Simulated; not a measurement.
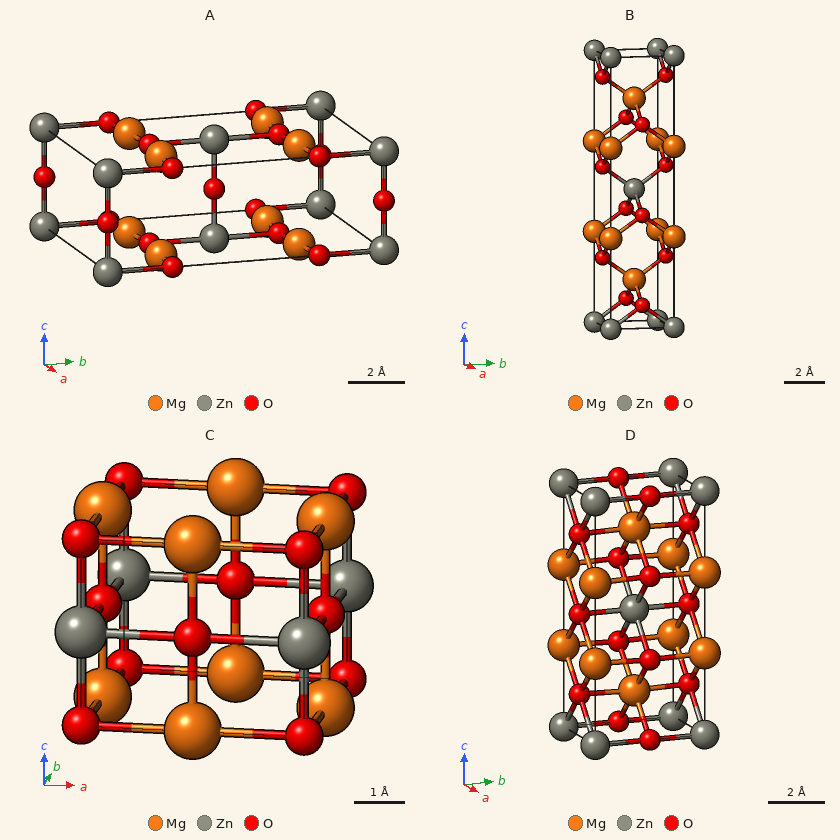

Four structures of Mg₂ZnO₃, each relaxed to rest (conventional cells in solid outline, small ones repeated, each panel with its own scale). Method: DFT PBE, scalar-relativistic, plane waves, PAW, without spin polarisation.

### Name the structure in each panel.

A: 12 atoms a cell on a base-centred orthorhombic lattice, Cmmm; B: 12 atoms a cell on a body-centred tetragonal lattice, I-4m2; C: 6 atoms a cell on a primitive tetragonal lattice, P4/mmm; D: 12 atoms a cell on a body-centred orthorhombic lattice, Immm.

### Which of these is lowest in energy, and how far above it do the others lie?

D, then B (+16 meV/atom), C (+546 meV/atom) and A (+1032 meV/atom), energies at zero smearing.

### Collect the results in a table.

| panel | structure | E − E(lowest) (meV/atom) | volume (Å³/atom) | gap (eV) |
| --- | --- | --- | --- | --- |
| D | Immm | 0 | 9.8 | 2.70 |
| B | I-4m2 | 16 | 12.3 | 2.24 |
| C | P4/mmm | 546 | 13.3 | metal |
| A | Cmmm | 1032 | 22.8 | 0.33 |

Some of these may be structure types tried for this composition rather than known phases, and the most stable form need not be among them. Gaps are taken on the k-mesh or band path of each run.

Time and hardware: 4 timed runs behind this (PBE cell relaxation; inputs of 6 atoms) took 52 s to 3.7 min of wall time each, on one thread of Intel Xeon 6975P-C (Granite Rapids) or Intel Xeon at 2.7 GHz. Launch command: `dft run input.yaml --threads 1 --pin off --max-ram 2560MiB --backend cpu --events-out ev --progress --plain --runs-dir out`. The hosts were shared with other jobs. The program was a development build.
